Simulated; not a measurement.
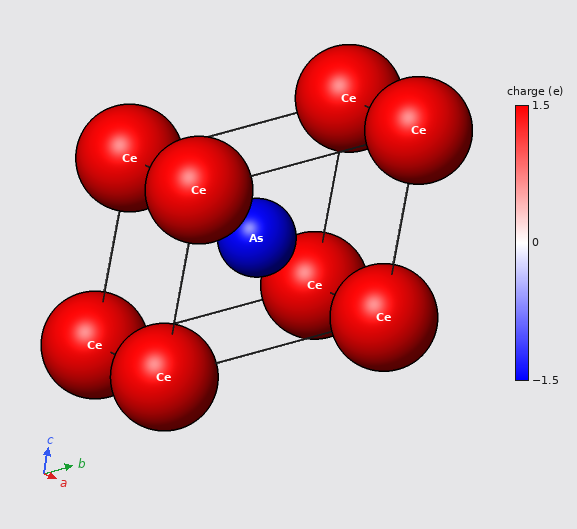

This spheres-only model is shown slightly off an axis. Lines trace the edges of the simulation cell. The atoms of this CeAs cell are coloured by their Bader charge.

Method used: DFT, PAW plane waves, PBE. It ran with plane waves to 420 eV, Brillouin-zone sampling on a 7×7×7 mesh, Gaussian smearing of 0.022 eV, no spin polarisation (a spin-restricted run, not always the ground state).

Question: Summarise the charge transfer.

Answer: Most positive: Ce; most negative: As. Charges: about Ce +1.5 e; As -1.5 e.

Shown is a generated cell, made by putting these elements into a known structure type (the compound may or may not exist in this form), as it stood before any relaxation. A calculation with the program used it as input.

Cost: the run behind this (2 atoms in its input) took 9.7 s of wall time on one thread (processor not recorded). The program was a development build.
